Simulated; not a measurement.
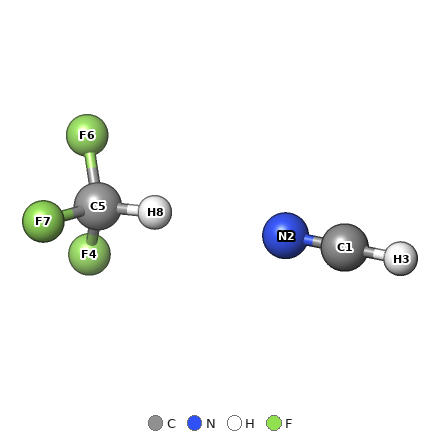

The system is the pair CHN···CHF₃; the picture shows the reference structure. 
- The turn is about an axis along (0.21, 0.98, −0.06) in the frame of the relaxed pair, normal to the line between the partners.
- Coordinates scanned: (1) distance C5···N2; (2) turn of C1, N2, H3 about C5.
- The scan uses a 15 × 15 grid.
- Points are written as (first, second).
- Energies: cm⁻¹, counted from the lowest grid point.
- Level of theory: RHF/def2-SVPD.

Its coordinates:

| atom | x (Å) | y (Å) | z (Å) |
| --- | --- | --- | --- |
| C | -0.2090 | -0.1078 | -2.9791 |
| N | -0.1422 | -0.0995 | -1.8513 |
| H | -0.2719 | -0.1151 | -4.0451 |
| F | 1.1639 | 0.7950 | 2.0227 |
| C | 0.1189 | 0.0587 | 1.7122 |
| F | 0.2676 | -1.1218 | 2.2735 |
| F | -0.9504 | 0.6260 | 2.2274 |
| H | 0.0231 | -0.0355 | 0.6396 |

Range: distance C5···N2 from 3.004 to 5.604 Å; turn of C1, N2, H3 about C5 from −60.0 to 60.0°.

Question: What will the energy surface look like?

Answer: The lowest grid point is at (3.619 Å, 0.0°). It is the only kind of minimum in the scanned range. The highest grid point, (3.004 Å, 60.0°), lies 2634 cm⁻¹ above the lowest. Round the minimum the two coordinates are nearly uncoupled.

| turn of C1, N2, H3 about C5 ↓, distance C5···N2 → | 3.004 | 3.069 | 3.175 | 3.305 | 3.454 | 3.619 | 3.798 | 3.989 | 4.192 | 4.405 | 4.628 | 4.859 | 5.100 | 5.348 | 5.604 |
| --- | --- | --- | --- | --- | --- | --- | --- | --- | --- | --- | --- | --- | --- | --- | --- |
| 60.0 | 2634 | 2220 | 1722 | 1329 | 1075 | 942 | 899 | 911 | 949 | 994 | 1037 | 1074 | 1107 | 1135 | 1161 |
| 51.4 | 1475 | 1237 | 965 | 772 | 674 | 656 | 691 | 753 | 823 | 890 | 950 | 1001 | 1046 | 1085 | 1118 |
| 42.9 | 972 | 786 | 585 | 461 | 421 | 450 | 522 | 611 | 704 | 789 | 865 | 931 | 988 | 1036 | 1076 |
| 34.3 | 860 | 657 | 438 | 304 | 263 | 297 | 379 | 483 | 591 | 694 | 786 | 865 | 933 | 990 | 1036 |
| 25.7 | 956 | 698 | 415 | 230 | 157 | 174 | 253 | 364 | 487 | 605 | 713 | 806 | 885 | 949 | 1002 |
| 17.1 | 1119 | 797 | 438 | 194 | 82 | 77 | 148 | 263 | 397 | 530 | 652 | 756 | 844 | 915 | 974 |
| 8.6 | 1248 | 879 | 463 | 176 | 38 | 17 | 80 | 194 | 333 | 476 | 608 | 721 | 816 | 893 | 955 |
| 0.0 | 1293 | 908 | 472 | 172 | 25 | 0 | 58 | 170 | 311 | 456 | 592 | 709 | 806 | 885 | 949 |
| −8.6 | 1237 | 871 | 458 | 174 | 37 | 18 | 82 | 196 | 336 | 479 | 610 | 723 | 818 | 894 | 956 |
| −17.1 | 1093 | 777 | 423 | 183 | 74 | 72 | 146 | 263 | 399 | 533 | 654 | 759 | 846 | 917 | 975 |
| −25.7 | 900 | 652 | 379 | 202 | 133 | 154 | 237 | 353 | 480 | 603 | 713 | 807 | 886 | 950 | 1002 |
| −34.3 | 722 | 542 | 350 | 236 | 209 | 252 | 342 | 454 | 570 | 680 | 778 | 862 | 932 | 989 | 1036 |
| −42.9 | 635 | 504 | 371 | 304 | 306 | 363 | 453 | 558 | 663 | 760 | 846 | 920 | 982 | 1032 | 1073 |
| −51.4 | 702 | 591 | 481 | 428 | 436 | 490 | 572 | 665 | 758 | 842 | 917 | 980 | 1033 | 1077 | 1112 |
| −60.0 | 972 | 844 | 708 | 629 | 612 | 642 | 703 | 778 | 854 | 925 | 988 | 1041 | 1085 | 1122 | 1152 |

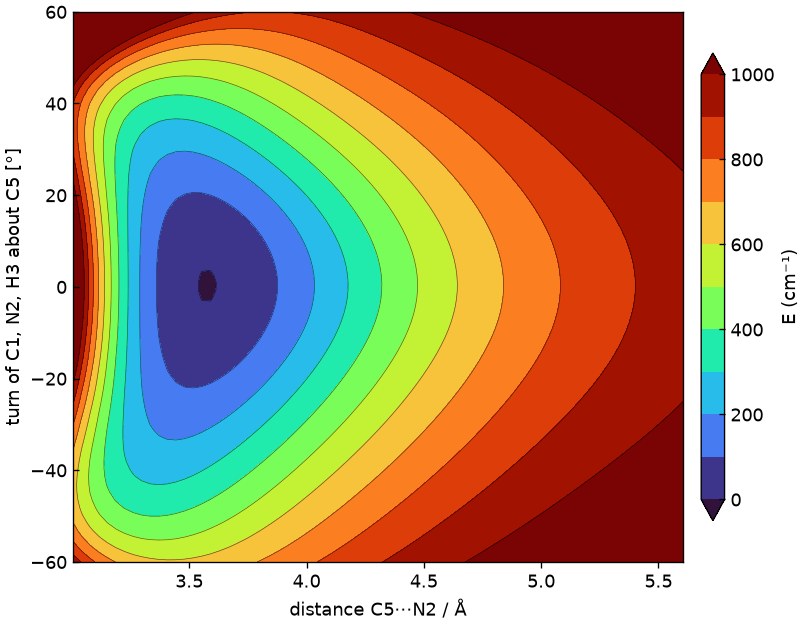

The picture shows filled contours, one colour for all values above the top of the scale. Between grid points the surface is interpolated.

Each point was launched as `dft run input.yaml --threads 1 --pin off --max-ram 2560MiB --backend cpu --events-out ev --progress --plain --runs-dir out`. Time for the 225 points that were run: 27 min on 1 thread of Arm Neoverse N1 (shared host).
